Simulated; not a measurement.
System: Mo, space group P6_3/mmc (No. 194).

Structure:
```xyz
4
Lattice="2.7342 0.0000 0.0000 -1.3671 2.3679 0.0000 0.0000 0.0000 9.4416" Properties=species:S:1:pos:R:3 pbc="T T T"
Mo    2.7342    0.0000    0.0000
Mo    2.7342    0.0000    4.7208
Mo    0.0000    1.5786    2.3604
Mo    1.3671    0.7893    7.0812
```

Computed with an electronic-structure code: plane-wave DFT, scalar-relativistic PAW made under PBE with cores redone for the functional, no dispersion; the given relaxed cell is scaled uniformly, energy at zero smearing counts from the unscaled cell, pressure at the given Fermi-Dirac smearing is positive in compression. Level: LDA, no spin polarisation.

| setting | value |
| --- | --- |
| wave cutoff | 420 eV |
| smearing width | 0.1 eV |
| k mesh | 15×15×4 |

V(given) is 15.28 Å³/atom.

Describe the result: the energy change per atom and pressure against V/V(given). The V/V(given) takes the values 0.88, 0.92, 0.96, 1.00, 1.04, 1.08, 1.12.

A third-order Birch–Murnaghan fit gives V0 = 15.27 Å³/atom, B0 = 269 GPa and B′ = 4.0. The energy change per atom is 227 meV at V/V(given) 0.88 and 154 meV at 1.12; the lowest computed point is at V/V(given) 1.00 (0 meV), and no other minimum shows. The pressure falls from 44.32 GPa at V/V(given) 0.88 to −24.08 GPa at 1.12, and changes sign near 1.00.

```csv
V/V(given),energy change per atom (meV),pressure (GPa)
0.88,227,44.32
0.92,93,26.56
0.96,21,12.00
1.00,0,0.07
1.04,20,-9.67
1.08,73,-17.62
1.12,154,-24.08
```

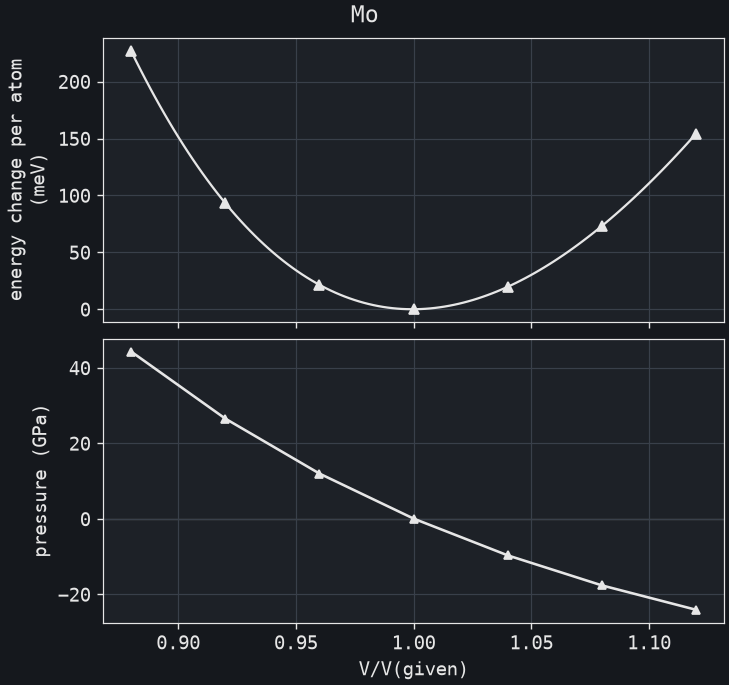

Run times: 7 timed runs behind this (inputs of 4 atoms) took 3.1 to 5.4 s of wall time each (median 4 s), on 2 threads of Arm Neoverse V1. Launch command: `dft run input.yaml --threads 2 --pin off --max-ram 5120MiB --backend cpu --events-out ev --progress --plain --runs-dir out`. The hosts were shared, so the times are rough. The program was a development build.
